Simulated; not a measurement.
Pt (Im-3m, No. 229): a calculation's starting geometry; the starting structure was generated, so it need not be a known form of this composition.

```cif
data_structure
_symmetry_space_group_name_H-M 'Im-3m'
_symmetry_Int_Tables_number 229
_cell_length_a 3.1113
_cell_length_b 3.1113
_cell_length_c 3.1113
_cell_angle_alpha 90.000
_cell_angle_beta 90.000
_cell_angle_gamma 90.000
_cell_volume 30.12
loop_
_atom_site_label
_atom_site_type_symbol
_atom_site_symmetry_multiplicity
_atom_site_Wyckoff_symbol
_atom_site_fract_x
_atom_site_fract_y
_atom_site_fract_z
_atom_site_occupancy
Pt1 Pt 2 a 0.00000 0.00000 0.00000 1
```

What will a dark-field STEM-like image along [211] show? The image is simulated as a sum over atoms of Z^1.7, blurred by a 0.63 Å probe (no channelling). The probe carries 25 % of its weight in a tail 2.5 times as wide. Shot noise and the speckle of an amorphous layer were added.

The columns repeat on a rectangular net of 0.90 × 2.20 Å (plane group p2mm). All columns are alike (Pt). The shortest distance between visible columns is 0.90 Å in projection. Along the beam the structure repeats every 7.62 Å (by the cell; the image doesn't show it).

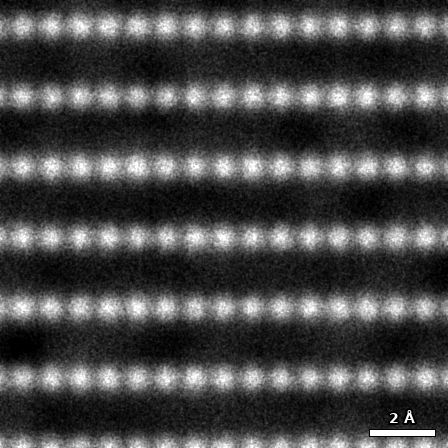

The simulated image.

Run time: the PBE single point behind this took 0.44 s of wall time on 4 threads (processor not recorded). The program was a development build.
